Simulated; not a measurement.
System: CdTe, space group Fm-3m (No. 225) (cell built by us, not taken from a database).

The given structure:
```yaml
crystal:
  lattice:
    - [0.00000, 2.99990, 2.99990]
    - [2.99990, 0.00000, 2.99990]
    - [2.99990, 2.99990, 0.00000]
  atoms:
    - { symbol: Cd, position: [0.50000, 0.50000, 0.50000] }
    - { symbol: Te, position: [0.00000, 0.00000, 0.00000] }
```

Calculation: plane-wave density functional theory, PAW datasets, Methfessel-Paxton smearing 0.2 eV: electron-phonon coupling from a displaced supercell and closed forms of the transition temperature against the Coulomb pseudopotential; spin fluctuations left out. Level: PBEsol, no spin polarisation.

- PAW set: soft_2
- wave cutoff: 420 eV
- k mesh: 10×10×10
- supercell: (2, 2, 2)
- fine mesh: 20×20×20

Predict the Tc by McMillan and Tc by Allen–Dynes against Coulomb pseudopotential μ*. The Coulomb pseudopotential μ* takes the values 0.08, 0.10, 0.12, 0.13, 0.14, 0.16, 0.20.

The Tc by McMillan falls from 6.54 K at Coulomb pseudopotential μ* 0.08 to 4.90 K at 0.20. The Tc by Allen–Dynes falls from 8.20 K at Coulomb pseudopotential μ* 0.08 to 5.64 K at 0.20. The electron-phonon coupling λ is 2.07. The logarithmic mean phonon energy is 3.68 meV.

| Coulomb pseudopotential μ* | Tc by McMillan (K) | Tc by Allen–Dynes (K) |
| --- | --- | --- |
| 0.08 | 6.54 | 8.20 |
| 0.10 | 6.27 | 7.71 |
| 0.12 | 6.00 | 7.25 |
| 0.13 | 5.86 | 7.03 |
| 0.14 | 5.73 | 6.82 |
| 0.16 | 5.45 | 6.41 |
| 0.20 | 4.90 | 5.64 |

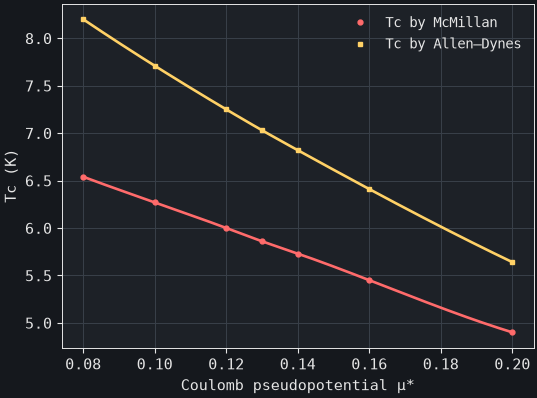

Note: no spin-orbit coupling, which matters for these elements; not converged in the fine mesh; small supercell, couplings not converged in it.

The PBEsol phonon run behind this took 84 s of wall time on 8 threads of Arm Neoverse V1, with a peak memory of 3.5 GiB. Command: `dft run input.yaml --threads 8 --pin off --max-ram 15360MiB --backend cpu --events-out ev --progress --plain --runs-dir out`. The host was shared, so the time is rough. The program was a development build.
